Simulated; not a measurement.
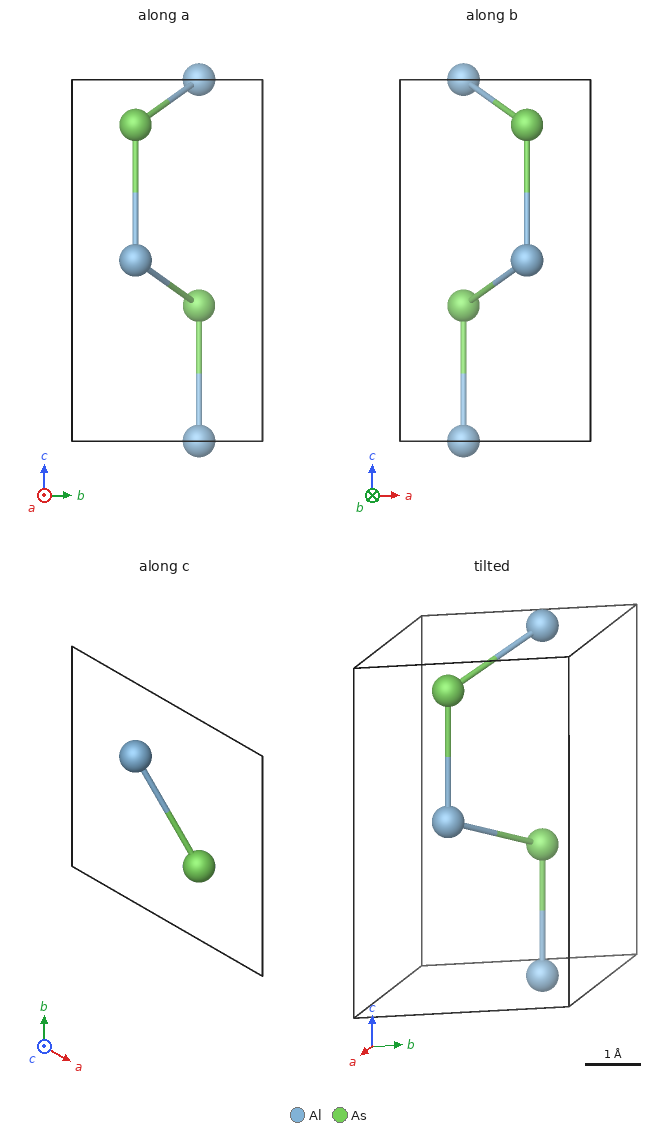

Structure drawing (ball-and-stick), viewed along the a axis, along the b axis, along the c axis and slightly off an axis. The wireframe shows the conventional unit cell.

Lattice parameters: a = 4.042 Å, b = 4.042 Å, c = 6.642 Å, α = 90.00°, β = 90.00°, γ = 120.00°. Put a along x and b in the xy plane.

**Convert the drawing into a POSCAR file.**

```
Al As
1.0
     4.042    0.000    0.000
    -2.021    3.500    0.000
     0.000    0.000    6.642
Al As
2 2
Direct
  0.3333 0.6667 0.0002
  0.6667 0.3333 0.5002
  0.3333 0.6667 0.3748
  0.6667 0.3333 0.8748
```

Provenance: a structure type filled with these elements by a generator (whether the compound takes this form wasn't checked). This is the structure after a relaxation with DFT PBE, scalar-relativistic, plane waves, PAW.

Time and hardware: a run of the PBE cell relaxation behind this (4 atoms in its input) took 37 s of wall time on one thread of Intel Xeon Platinum 8488C (Sapphire Rapids), with a peak memory of 0.4 GiB. The host was shared, so the time is rough. The program was a development build.
